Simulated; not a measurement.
System: CsCl-type KBr, space group Pm-3m, 2 atoms in the cell, relaxed with r2SCAN; cubic a = 3.976 Å. Starting point: PBE, built-in PAW set, no spin polarisation, no spin-orbit coupling, 4×4×4 k mesh, 420 eV cutoff, fixed occupations. Many-body step: G0W0 with empty bands 187, screening cutoff 120 eV and frequency treatment contour deformation.

In PBE the smallest gap over these k points is 4.02 eV, with direct gaps of 4.30 eV at Γ, 5.23 eV at M and 6.93 eV at X.

### What does G0W0 give?

Over the k points that were corrected, the smallest gap goes from 4.02 eV in PBE (M to Γ) to 6.32 eV in G0W0 (M to Γ), a change of +2.30 eV (+57 %). Counted from the valence top, the lowest empty level moves by +2.30 eV at Γ, +2.46 eV at M and +2.42 eV at X; over the 7 points that were corrected the shifts run from +2.30 to +2.62 eV: a spread of 0.32 eV on a mean of 2.44 eV, so one scissor shift describes this level only roughly. The top filled level also moves against the valence top, by −0.16 eV at R. Down to 1.5 eV under the top, the filled levels drop by about 0.11 eV more for each eV of depth, so the valence band is stretched by about 11 %.

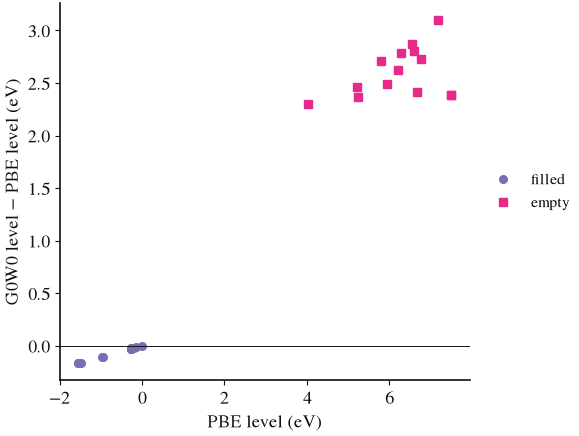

Change of each level from PBE to G0W0 against its PBE energy, both sets counted from their own valence top.

| k point | PBE direct gap (eV) | G0W0 direct gap (eV) |
| --- | --- | --- |
| Γ | 4.30 | 6.63 |
| M | 5.23 | 7.69 |
| X | 6.93 | 9.37 |

Spin-orbit coupling is left out, which matters for Br. The usual form of KBr is rocksalt. Bands, cutoffs and mesh are finite, so these values aren't at the basis limit.

Timing: the run behind this (2 atoms in its input) took 44 s of wall time on 2 threads (processor not recorded). The command was `dft run input.yaml --threads 2 --pin off --max-ram 2211MiB --backend cpu --events-out ev --progress --plain --runs-dir out`. The program was a development build.
